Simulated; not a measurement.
# Geometry relaxation of Al

Al (Fm-3m, 1 atom in the cell), computed with DFT, LDA, PAW with the program's default frozen-core files, scalar-relativistic, no spin polarisation.

The structure was built on a prototype by a generator; it need not be a known phase. It belongs to a series of runs on one base structure; here: bulk cell relaxed. Figures and captions count atoms from 1; the log counts them from 0 in places.

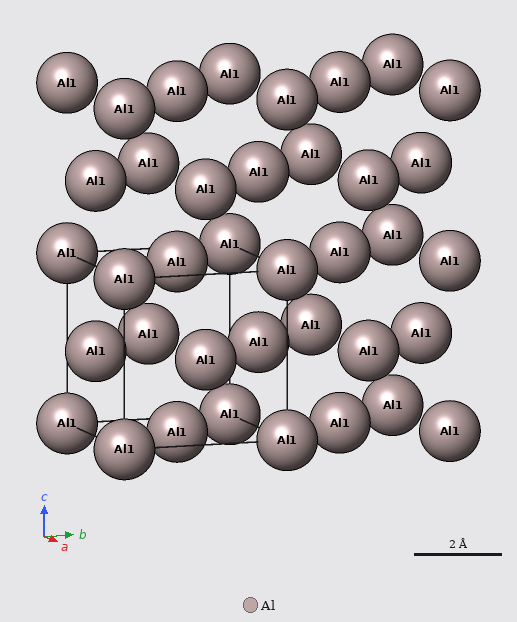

**Figure 1.** The input geometry (spheres-only view of the cell 4 times as large as that of the calculation, set on its symmetry axes, repeated 1 × 2 × 2, seen slightly off an axis; atoms are numbered from 1 in the order of the input).

**Input file**
```yaml
crystal:
  lattice:
    - [0.0, 1.9915896829, 1.9915896829]
    - [1.9915896829, 0.0, 1.9915896829]
    - [1.9915896829, 1.9915896829, 0.0]
  atoms:
    - { symbol: Al, position: [0.0, 0.0, 0.0] }
kpoints:
  mp_grid: { grid: [19, 19, 19] }
scf:
  occupations: { method: fermi_dirac, width: 0.08 }
hamiltonian:
  xc: lda
  pseudopotentials: { kind: paw }
output:
  forces: true
  stress: true
  write_density: true
  write_potential: true
  elf: true
  volumetric_format: npy
relax:
  f_tol: 0.005
  max_steps: 40
  cell: {}
```

Hardware: 2 threads of Intel Xeon (Granite Rapids), 32 GiB of memory available, shared host.

Launched with:
```bash
dft run input.yaml --threads 2 --pin off --max-ram 4096MiB --backend cpu --events-out ev --progress --plain --runs-dir out
```

**Log**
```
Engine: dft, x86_64-unknown-linux-gnu
Pseudopotentials: kind: paw
Pseudopotential: Al, paw, valence charge 3, recommended cutoff 420 eV (normal), Al.paw
Functional definition: SPW92
  exchange = slater_x
  correlation = pw_c
Crystal: 1 atoms, lattice volume = 15.799 Å³
Basis set: ecut = 420 eV, 331 PW (Γ)
Bands: 6, of which v1, the nominal top of the filled ones, is band 2 counted from 1 (1 counted from 0)
Symmetry: 48 space group operations
Space group: Fm-3m (ITA 225), of the structure as read, at distance tolerance 2.5e-5 Å
k-points: 220 of 6859
Non-local potential: Al, projectors of the file, l = 0: 2, l = 1: 2, l = 2: 1
PAW form: soft (Blöchl's): semilocal exchange-correlation on the pseudo side does not see the compensation charge
PAW frozen core: Al, regenerated for the run's functional, and the local potential with it (the file was generated under x = pbe(κ = 0.804, μ = 0.2195149727645171), c = pbe(β = 0.06672455060314922))
PAW one-centre angular grid: Al, 110 points (default); XC on 64 Gauss nodes
Initial density: superposition of atomic densities (neutral atoms: chi_scale 0, normalization atom), corrected by the library's trained network
Initial wavefunctions: pseudopotential atomic-orbital guess
Functional: x = slater, c = lda
SCF iter   1: F=—  HF=-512.879310 eV  |F-HF|=—  |Δ(HF+E_count)|=         —  Δρ=3.42e-3  dr2=1.73e-3  ethr=1.77e-3  ⟨swp⟩=4.8  Hψ=11655  notcnv=0
preconditioner: auto → none  [metal: Δε(μ)=0.060 eV  Ē_g=13.485 eV  σ=0.080 eV  W_gap=0.19  n_scr=0 (ndim 8)  ℏωp=16.2 eV  f_vac=0.000  D(μ)=0.51/eV (n_scr^D=0)]
SCF iter   2: F=—  HF=-512.878684 eV  |F-HF|=—  |Δ(HF+E_count)|=   6.26e-4  Δρ=1.55e-3  dr2=3.44e-4  ethr=5.78e-5  ⟨swp⟩=1.0  Hψ=3082  notcnv=0  defer=2
SCF iter   3: F=—  HF=-512.878539 eV  |F-HF|=—  |Δ(HF+E_count)|=   1.45e-4  Δρ=4.20e-5  dr2=1.25e-7  ethr=1.15e-5  ⟨swp⟩=2.0  Hψ=1566  notcnv=0  defer=2
SCF iter   4: F=—  HF=-512.878539 eV  |F-HF|=—  |Δ(HF+E_count)|=   3.66e-9  Δρ=5.09e-6  dr2=2.10e-9  ethr=4.18e-9  ⟨swp⟩=1.1  Hψ=1275  notcnv=0  defer=2
iter 5 did not close the SCF: its close was put off for the readings that it lacked (scf_convergence_deferred on its scf_iter line)
SCF iter   5: F=-512.878539 eV  HF=-512.878539 eV  |F-HF|=3.41e-13  |Δ(HF+E_count)|=  8.47e-10  Δρ=1.01e-7  dr2=1.08e-12  ethr=7.01e-11  ⟨swp⟩=1.8  Hψ=1464  notcnv=0  defer=2
SCF iter   6: F=-512.878539 eV  HF=-512.878539 eV  |F-HF|=3.41e-13  |Δ(HF+E_count)|=  3.41e-13  Δρ=5.55e-9  dr2=4.42e-15  ethr=1.00e-12  ⟨swp⟩=3.0  Hψ=3826  notcnv=0
SCF 1 converged in 6 iterations: F = -512.878539 eV  dr2 = 4.42e-15
  greatest PAW one-centre occupation: 0.457 electrons in one spin orbital (limit 2), on the Al atom at site 0 (counted from 0), in its partial waves of l = 0
relax step   1: F+E_penalty+E_count = -512.87853929 eV  Δ(F+E_penalty+E_count) = +0.000e0 eV  max|allowed force component| = 0.000e0 eV/Å  Δτ_max = 0.0000 Å  P = +0.022 GPa  Ω = 15.799 Å³  (6 SCF iters, accepted)
Initial density: handed on by an earlier stage of this run
Initial wavefunctions: pseudopotential atomic-orbital guess (no wavefunctions were taken with the density)
iter 1 solved again at ethr=2.85e-9 eV; its pass at ethr=3.10e-3 eV (dr2=8.55e-8 eV) is discarded
SCF iter   1: F=—  HF=-512.878539 eV  |F-HF|=—  |Δ(HF+E_count)|=         —  Δρ=7.89e-9  dr2=8.45e-15  ethr=2.85e-9  ⟨swp⟩=3.3  Hψ=15871  notcnv=0
eigensolver tolerance schedule: the retry pair's looser diagonalisation over-reported the residual by 10118442.10 of it (diagonalisation noise at an unbounded share of the residual, at the tolerance the schedule requests for it); recorded, not acted on — ethr = c·dr2/N_el stays at c = 1.0e-1
preconditioner: auto → none  [metal: Δε(μ)=0.053 eV  Ē_g=13.490 eV  σ=0.080 eV  W_gap=0.16  n_scr=0 (ndim 8)  ℏωp=16.2 eV  f_vac=0.000  D(μ)=0.51/eV (n_scr^D=0)]
SCF iter   2: F=-512.878539 eV  HF=-512.878539 eV  |F-HF|=1.14e-13  |Δ(HF+E_count)|=  2.65e-11  Δρ=2.74e-9  dr2=9.39e-16  ethr=1.00e-12  ⟨swp⟩=5.5  Hψ=6051  notcnv=0
SCF 2 converged in 2 iterations: F = -512.878539 eV  dr2 = 9.39e-16
relax step   2: F+E_penalty+E_count = -512.87853929 eV  Δ(F+E_penalty+E_count) = +0.000e0 eV  max|allowed force component| = 0.000e0 eV/Å  Δτ_max = 0.0000 Å  P = +0.022 GPa  Ω = 15.799 Å³  stress off target by 2.20e-2 GPa  SCF on the basis re-selected at this cell (its energy is not comparable with the rows above)  (2 SCF iters)
```

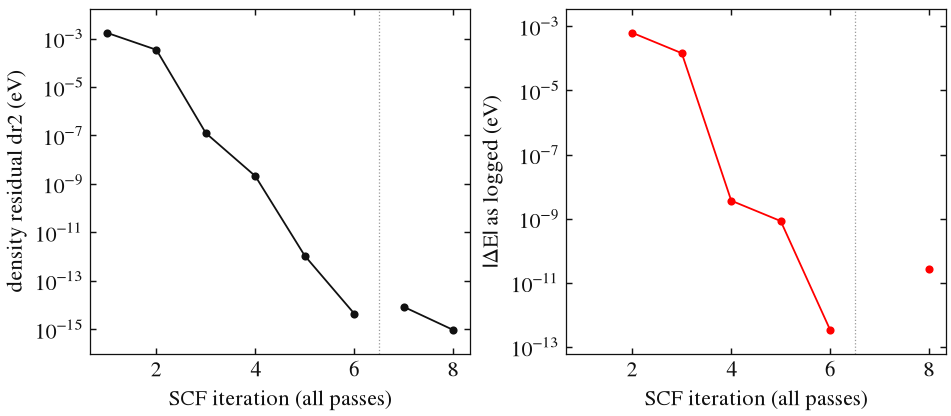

**Figure 2.** Convergence of the self-consistent field: density residual dr2 and size of the energy change against the SCF iteration. The dotted lines part the SCF passes of the relaxation: geometry steps, rejected trials and re-solves on a re-selected basis. The passes take 6 and 2 iterations.

```
basis re-selected at this cell: Δ(F+E_penalty+E_count) = +0.000e0 eV, ΔP = +0.000 GPa vs the last step (what re-selecting the basis moved, of the pressure what is left beyond the Pulay correction that the steps carried, after the strain that the cell walked since its last selection, with what the two solves' SCF thresholds leave and, on support functions, any second-order correction that the steps lacked; it is no measure of the basis error at this ecutwfc). This SCF's stress stands 2.20e-2 GPa from its target on what of the cell is left free (relax.cell.stress_tol is 5.00e-2 GPa) and its largest allowed force component is 0.00e0 eV/Å (relax.f_tol is 5.00e-3 eV/Å): within both
SCF converged after 2 iterations
Free energy (F): -512.878539 eV
Harris-Foulkes:  -512.878539 eV  (|F-HF|=1.14e-13)
Internal energy: -512.868138 eV  (E = F + TS)
E sigma→0 (E₀):  -512.873338 eV
Entropy (-TS):   -0.010402 eV (-10.402 meV/atom)
Fermi energy:    8.205941 eV
--- Per-component energies (eV) ---
  E_band       = 11.010521
  E_kinetic    = 23.515465
  E_local      = 9.951141  (includes V_loc(G=0)·N_el)
  E_nonlocal   = 11.026590
  E_hartree    = 0.107617
  E_xc         = -39.621139
  E_vxc        = -29.657727  (∫ρ·V_xc dr)
  E_paw        = -443.316938  (= ΣΔE_a)
  E_vpaw       = -4.040178  (= ΣTr[D̂ρ^β])
  E_aug_tail   = -0.000004  (compensation charges beyond the density's cutoff)
  E_ewald      = -74.586585
  E_core_change = 0.055717  (= ΣΔE_core)
  E_smearing   = -0.010402  (= −TS)
  E_closure    = 0.000000  (closes the sum)
  Σ components = -512.878539   (vs F -512.878539, Δ=0.00e0)
--- Forces (eV/Å), atoms counted from 1 ---
  atom   1  Al    -0.00000000     0.00000000     0.00000000
  max |Σ_I F_I| component: 2.05e-31 eV/Å
--- Stress (GPa, compression-positive) ---
        0.022034       0.000000      -0.000000
        0.000000       0.022034       0.000000
        0.000000      -0.000000       0.022034
  P = ⅓ Tr σ = 0.0220 GPa (0.220 kbar)
--- Band table (eV; the first three rows and the last of 220) ---
  k-point 0: bands = ["-3.2047", "20.8837", "20.8837", "20.8837", "22.6636", "22.6636"]
  k-point 1: bands = ["-3.1274", "19.5462", "20.6379", "20.6379", "23.0271", "23.0271"]
  k-point 2: bands = ["-2.8957", "17.4510", "20.1887", "20.1887", "23.3060", "23.8059"]
  k-point 219: bands = ["7.1072", "7.1195", "8.4752", "9.7917", "23.2504", "24.9164"]
--- Relaxed structure (1 steps of the walk, 1 accepted, 1 SCFs on fresh bases) ---
  F+E_penalty+E_count = -512.87853929 eV   max|allowed force component| = 0.000e0 eV/Å   (the final SCF, on the basis selected at the relaxed cell)
  cell:  # Å, volume = 15.7990 Å³
    - [0.0, 1.9915896829, 1.9915896829]
    - [1.9915896829, 0.0, 1.9915896829]
    - [1.9915896829, 1.9915896829, 0.0]
  atoms:
    - { symbol: Al, position: [0.0, 0.0, 0.0] }
```

**File rho_z.tsv**
```
# z_ang	rho[e/angstrom^3]
# format = dft-planar-average/11
# lattice	0.000000000	1.991589683	1.991589683
# lattice	1.991589683	0.000000000	1.991589683
# lattice	1.991589683	1.991589683	0.000000000
# sites	1
# site	13	0.000000000	0.000000000	0.000000000
0.000000	1.881856e-1
0.140827	1.883356e-1
0.281653	1.888351e-1
0.422480	1.898360e-1
0.563307	1.913133e-1
0.704133	1.926567e-1
0.844960	1.929210e-1
0.985787	1.916219e-1
1.126613	1.892352e-1
1.267440	1.869769e-1
1.408267	1.860596e-1
1.549093	1.869769e-1
1.689920	1.892352e-1
1.830747	1.916219e-1
1.971573	1.929210e-1
2.112400	1.926567e-1
2.253227	1.913133e-1
2.394053	1.898360e-1
2.534880	1.888351e-1
2.675706	1.883356e-1
```

**File v_z.tsv**
```
# z_ang	v_es[eV]	v_tot[eV]
# format = dft-planar-average/11
# xc	lda
# density_cutoff_ev	1680
# datasets	Al=:simpson_from_first_knot:soft:shift=-2310594
# lattice	0.000000000	1.991589683	1.991589683
# lattice	1.991589683	0.000000000	1.991589683
# lattice	1.991589683	1.991589683	0.000000000
# sites	1
# site	13	0.000000000	0.000000000	0.000000000
0.000000	4.740935e-1	-1.095806e1
0.140827	5.045772e-1	-1.085631e1
0.281653	6.190796e-1	-1.052919e1
0.422480	8.982034e-1	-9.915573e0
0.563307	1.477677e0	-8.939505e0
0.704133	2.470255e0	-7.578843e0
0.844960	3.835117e0	-5.945697e0
0.985787	5.315720e0	-4.301878e0
1.126613	6.554394e0	-2.967972e0
1.267440	7.308206e0	-2.161864e0
1.408267	7.546108e0	-1.907353e0
1.549093	7.308206e0	-2.161864e0
1.689920	6.554394e0	-2.967972e0
1.830747	5.315720e0	-4.301878e0
1.971573	3.835117e0	-5.945697e0
2.112400	2.470255e0	-7.578843e0
2.253227	1.477677e0	-8.939505e0
2.394053	8.982034e-1	-9.915573e0
2.534880	6.190796e-1	-1.052919e1
2.675706	5.045772e-1	-1.085631e1
```

**Trajectory as extended XYZ (Å, eV, eV/Å), 2 frames, from step=1 to step=2**
```
1
Lattice="0.0000 1.9916 1.9916 1.9916 0.0000 1.9916 1.9916 1.9916 0.0000" Properties=species:S:1:pos:R:3:forces:R:3 step=1 energy=-512.87854 pressure_GPa=0.02
Al    0.0000    0.0000    0.0000    0.0000   0.0000   0.0000
1
Lattice="0.0000 1.9916 1.9916 1.9916 0.0000 1.9916 1.9916 1.9916 0.0000" Properties=species:S:1:pos:R:3:forces:R:3 step=2 energy=-512.87854 pressure_GPa=0.02
Al    0.0000    0.0000    0.0000    0.0000   0.0000   0.0000
```

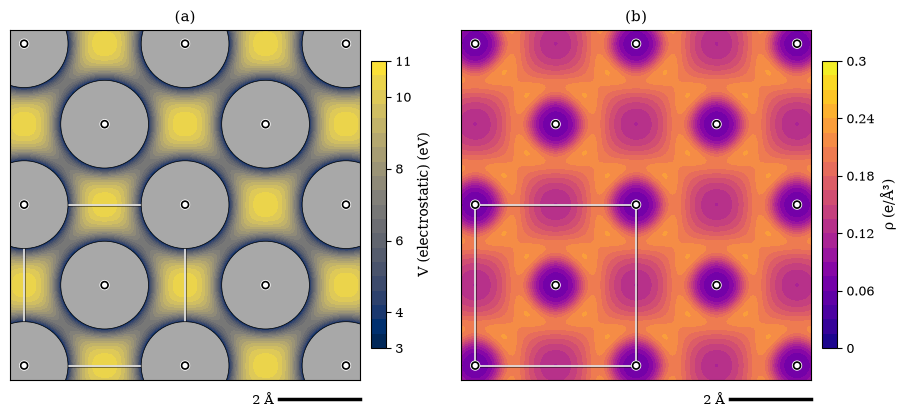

**Figure 3.** (a) electrostatic potential (local pseudopotential plus Hartree) felt by an electron; (b) valence electron density on the (100) plane of the conventional cell. Circles mark the nuclei in the plane (Al). Grey discs, where drawn, cover atomic cores. Al–Al (2.82 Å): ρ at the midpoint is about 0.21 e/Å³. Away from the nuclei the density in this plane falls to 0.12 e/Å³ at its lowest. Outside the cores the potential energy rises away from the atoms and is highest about 2.0 Å from the nearest atoms; outside the discs it spans about 7 eV, and its zero is arbitrary. The plotted fields are those of the smooth pseudo-waves, so they aren't physical inside the PAW spheres.

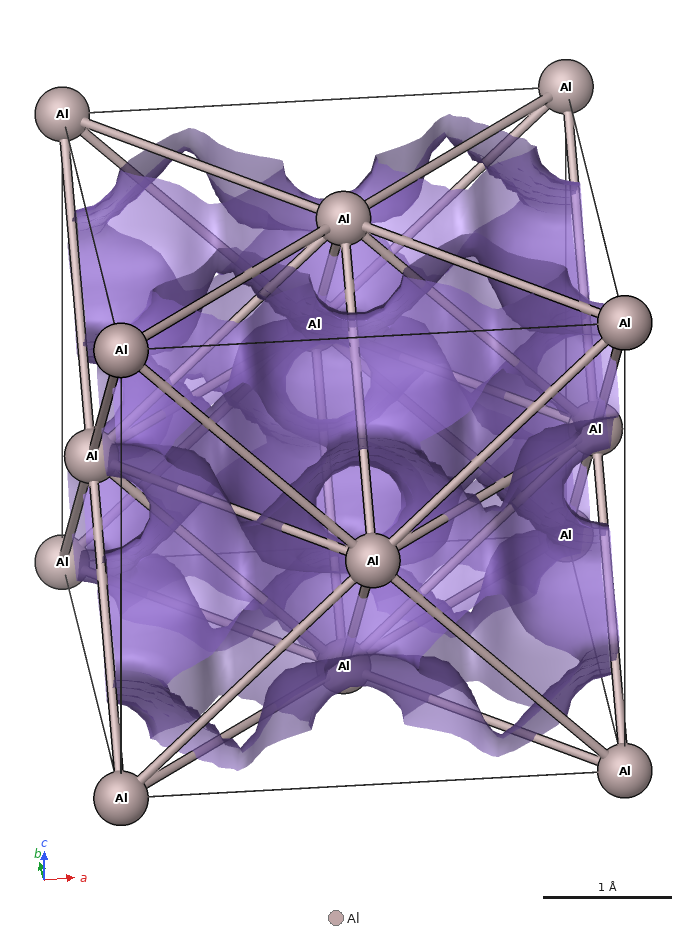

**Figure 4.** Isosurface of the electron localisation function at 0.55 (purple), seen at an oblique angle. Only the valence region is drawn (cores and ρ < 0.01 e/Å³ removed). Sticks mark near contacts. The outline is the cell set on symmetry axes. Values along some short contacts: Al–Al (2.82 Å): the ELF is about 0.60 at the midpoint, as expected for metallic bonding.

**Key numbers**

- outcome: converged
- space group (tolerance 0.01 Å): Fm-3m (225)
- electrons treated: 3
- free energy: −512.8785 eV
- Fermi energy: 8.206 eV
- pressure: 0.02 GPa
- final volume: 15.80 Å³
- largest force (length of the vector) at the end: under 0.001 eV/Å
- final cell: a = 2.817 Å, b = 2.817 Å, c = 2.817 Å, α = 60.00°, β = 60.00°, γ = 60.00°
- wall time: 0.83 s (CPU time 1.5 s)
- peak memory: 0.34 GiB
